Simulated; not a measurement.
NaCl3 (cell charge +1, with a compensating background)

```
CELL_PARAMETERS angstrom
7.33784 0.00000 0.00000
-3.66892 6.35476 0.00000
0.00000 0.00000 4.18879
ATOMIC_POSITIONS crystal
Cl 0.38770 0.30190 0.25000
Cl 0.08580 0.38770 0.75000
Cl 0.69810 0.08580 0.25000
Cl 0.61230 0.69810 0.75000
Cl 0.91420 0.61230 0.25000
Cl 0.30190 0.91420 0.75000
Na 0.33333 0.66667 0.25000
Na 0.66667 0.33333 0.75000
```

Space group P6₃/m; built by placing these elements on a known structure type; computed without spin polarisation.

Level of theory: DFT, PAW plane waves, r2SCAN.

Core electrons are frozen (PAW), and the valence fields are smoothed inside the atomic spheres.

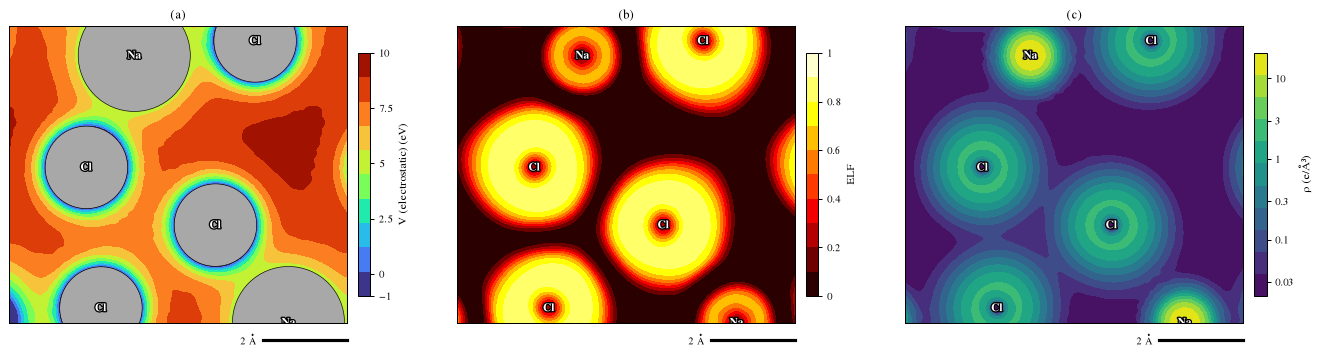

Figure 1. (a) electrostatic potential (local pseudopotential plus Hartree) felt by an electron; (b) ELF; (c) valence pseudo-density on the (001) plane of the conventional cell. Grey discs cover the atomic cores in the potential map.

Q: Interpret the plot.

A:
- The plane passes through Cl and Na nuclei.
- Na–Cl (2.90 Å): ρ at the midpoint is about 0.1 e/Å³, with its minimum of 0.06 e/Å³ about 1.2 Å from Na; the ELF peaks at about 0.90 in the valence shell of Cl, 0.8 Å from its nucleus, and is about 0.30 at the midpoint (no shared electron pair shows on this line).
- Between the atoms the lowest density in this plane is 0.003 e/Å³.
- The features right at Na lie inside the PAW spheres, where the map follows smoothed inner orbitals and isn't to be read closely.
- Outside the cores the potential energy rises away from the atoms and is highest about 2.5 Å from the nearest atoms; its zero is arbitrary.

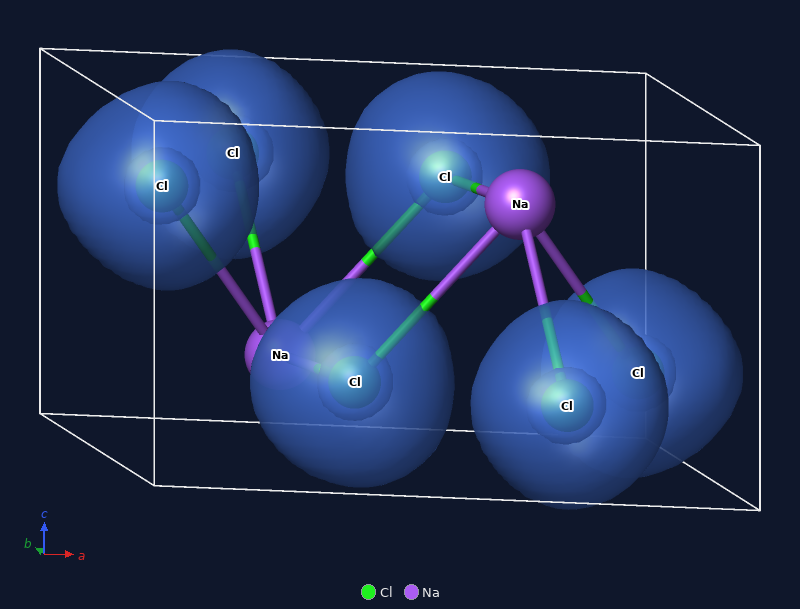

Figure 2. Isosurface of the ELF at 0.75 (blue), seen slightly off an axis. Only the valence region is drawn (cores and ρ < 0.01 e/Å³ removed). Sticks mark near contacts.

Q: What do the ELF domains correspond to?

A: The surface consists of six regions wrapped around Cl (the valence shell of each), counted in one cell of 8 atoms. Any copies at cell faces, edges or corners count once.


Na–Cl (2.86 Å): the ELF peaks at about 0.90 in the valence shell of Cl, 0.8 Å from its nucleus, and is about 0.35 at the midpoint.

Q: Does the calculation give a band gap?

A: It has no gap at the Fermi level at this level of theory.

Q: How much charge does the calculation move between the atoms?

A: Electrons move from Na towards Cl. Bader charges: Cl −0.13 and Na +0.89 e.

Time and hardware: the run behind this (8 atoms in its input) needed 2.4 min of wall time on one thread of Intel Xeon Platinum 8488C (Sapphire Rapids). The command was `dft run input.yaml --threads 1 --pin off --max-ram 2560MiB --backend cpu --events-out ev --progress --plain --runs-dir out`. The host was shared with other jobs. The program was a development build.
